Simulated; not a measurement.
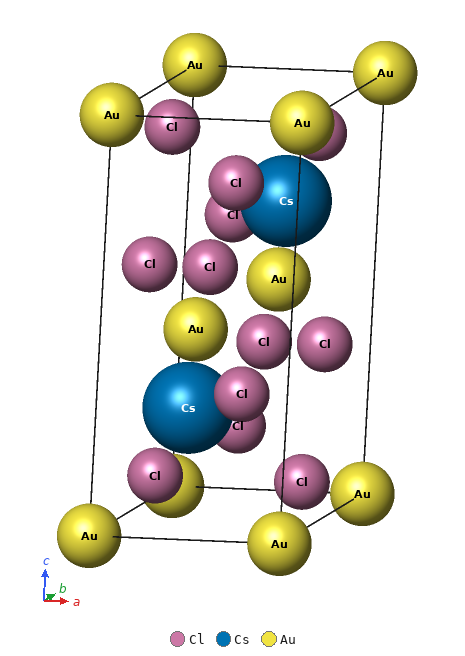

An orthographic spheres-only view of the structure, slightly off an axis. The lines enclose the simulation cell; boundary atoms appear with their images.

```xyz
12
Lattice="0.0000 5.9969 0.0000 1.3673 -2.9984 6.2076 9.9169 0.0000 0.0000" Properties=species:S:1:pos:R:3 pbc="T T T"
Cl    1.4851    1.7649    0.2322
Cl    4.8406    1.7649    5.9754
Cl    9.7991    1.2336    5.9754
Cl    6.4436    1.2336    0.2322
Cs    8.1214    2.8563    3.1038
Cs    3.1629    0.1421    3.1038
Cl    9.7360   -0.1259    2.3030
Cl    6.5067   -0.1259    3.9046
Cl    1.5483    3.1244    3.9046
Cl    4.7775    3.1244    2.3030
Au    0.0000    0.0000    0.0000
Au    4.9585    2.9984    0.0000
```

The calculation used an electronic-structure code, DFT, PAW plane waves, r2SCAN, with wavefunction cutoff 500 eV, a 5×5×3 sampling of the Brillouin zone, Gaussian smearing of 0.25 eV, no spin polarisation.

Question: What net charge does each kind of atom have (Bader)?

Answer: Cs +0.88 e; Au +0.83 e; Cl -0.43 e.

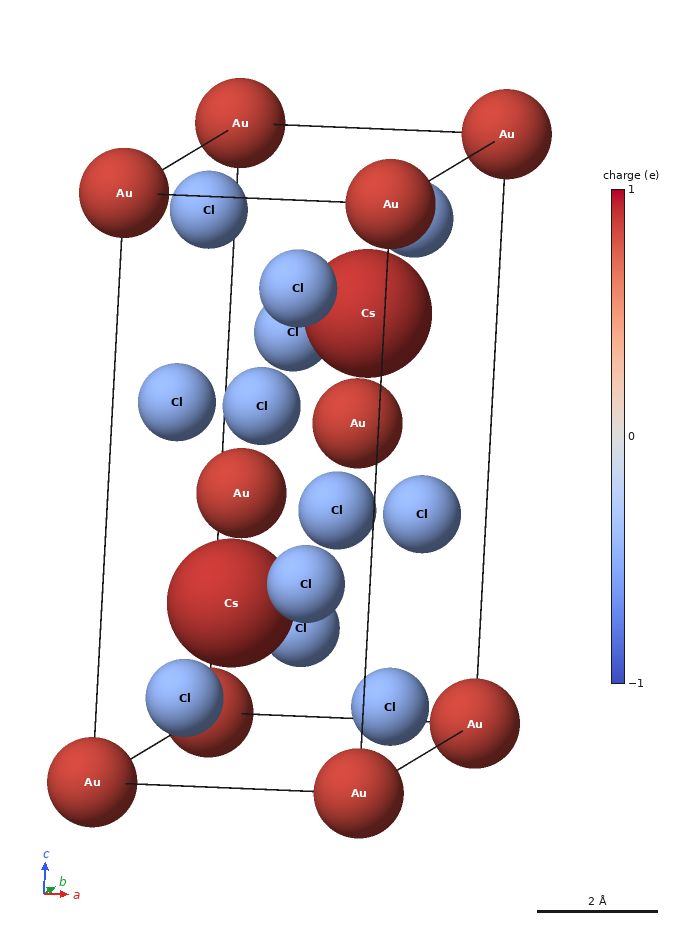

The atoms coloured by those charges.

About the cell: it is a generated cell, made by putting these elements into a known structure type (the compound may or may not exist in this form), and it is unrelaxed. It went into a calculation with the program.

The run behind this (12 atoms in its input) took 4.9 min (wall time) on one thread (processor not recorded). The program was a development build.
